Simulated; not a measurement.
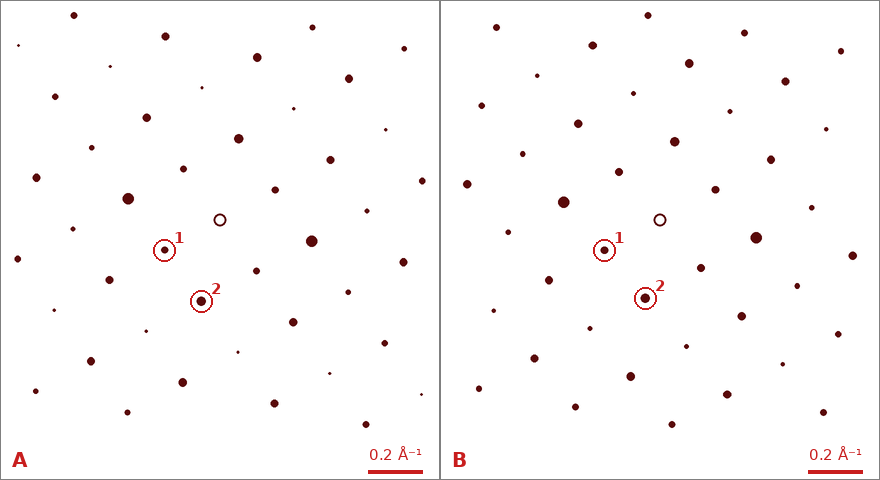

Kinematic electron diffraction patterns (200 kV, B = 0.5 Å², same scale) along [101] of the run's own cell, for the start and the end of one relaxation of CaBi2 with the program, DFT PBE, scalar-relativistic, plane waves, PAW. k mesh 12×12×12. The start is a generated model structure, and the relaxation ends in the nearest stationary point of its symmetry, not necessarily the ground state. Spot 1 is -1 0 1 and spot 2 is -1 -1 1 in both.

Start structure:

```yaml
crystal:
  lattice:
    - [-2.75388, 2.93843, 3.38938]
    - [2.75388, -2.93843, 3.38938]
    - [2.75388, 2.93843, -3.38938]
  atoms:
    - { symbol: Ca, position: [0.00000, 0.00000, 0.00000] }
    - { symbol: Bi, position: [0.27244, 0.77244, 0.50000] }
    - { symbol: Bi, position: [0.72756, 0.22756, 0.50000] }
```

Q: Which pattern belongs to the start structure, and which to the relaxed one?

A: B is the start: its cell gives d(1) = 4.275 Å, d(2) = 3.389 Å and an angle of 50.9°. A is the relaxed structure, with d(1) = 4.294 Å (+0.5 %), d(2) = 3.240 Å (-4.4 %) and 48.5°.

Q: Summarise the relaxation behind the change.

A: The volume changed by +0.5 % to 36.77 Å³ an atom; with the mean shift removed, the atoms moved by up to 0.06 Å relative to the cell; the space group stayed Immm (No. 71); the free energy fell by 9 meV an atom. Relaxed cell: a = 5.247 Å, b = 5.247 Å, c = 5.247 Å, α = 113.77°, β = 111.09°, γ = 103.72°.

Run time: the PBE cell relaxation behind this (3 atoms in its input) took 5.2 min of wall time on one thread of Arm Neoverse V1, with a peak memory of 0.82 GiB. The command was `dft run input.yaml --threads 1 --pin off --max-ram 2560MiB --backend cpu --events-out ev --progress --plain --runs-dir out`. The host was shared, so the time is rough. The program was a development build.
